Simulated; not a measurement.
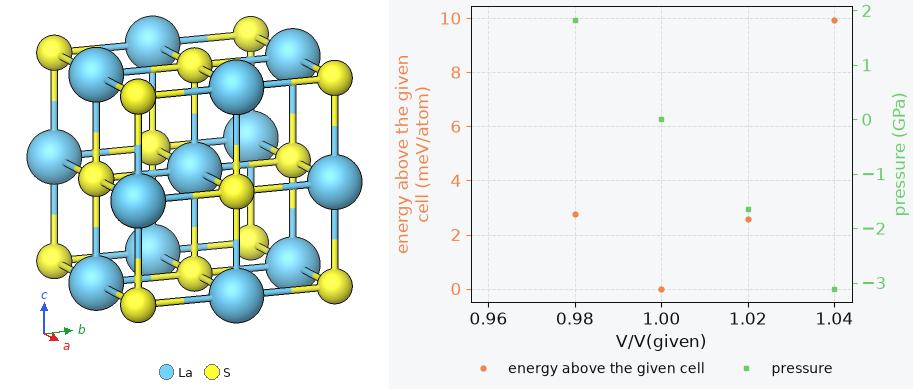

The figure shows the energy above the given cell and pressure against V/V(given) for LaS, space group Fm-3m (No. 225) (cell built by us, not taken from a database). The conventional cell is drawn beside the plot.

Structure:
```yaml
crystal:
  lattice:
    - [0.00000, 2.90948, 2.90948]
    - [2.90948, 0.00000, 2.90948]
    - [2.90948, 2.90948, 0.00000]
  atoms:
    - { symbol: La, position: [0.50000, 0.50000, 0.50000] }
    - { symbol: S, position: [0.00000, 0.00000, 0.00000] }
```

How it was computed, with an electronic-structure code: plane-wave density functional theory, PAW datasets, Gaussian smearing 0.05 eV: equation of state, the given zero-pressure cell scaled in volume with shape and atoms relaxed (as far as symmetry leaves them free). Level: PBE with D3(BJ), no spin polarisation. The state reached is without moments.

```json
{"setting": "exact exchange fraction", "value": "0"}
{"setting": "fraction rule", "value": "fixed"}
{"setting": "exchange screening", "value": "0 1/Å"}
{"setting": "wave cutoff", "value": "420 eV"}
{"setting": "k mesh", "value": "8×8×8"}
```

V(given) is 24.63 Å³/atom.

The point at V/V(given) 0.96 is left out of the plot. What does the calculation give there?

| V/V(given) | energy above the given cell (meV/atom) | pressure (GPa) |
| --- | --- | --- |
| 0.96 | 11.47 | 3.88 |

Note: no spin-orbit coupling, which matters for these elements.

Time and hardware: 5 of the runs behind this (inputs of 2 atoms) needed 0.4 to 0.42 s of wall time each (median 0.4 s), on 4 threads of Arm Neoverse V2. Launch command: `dft run input.yaml --threads 4 --pin off --max-ram 6144MiB --backend cpu --events-out ev --progress --plain --runs-dir out`. The hosts were shared, so the times are rough. The program was a development build.
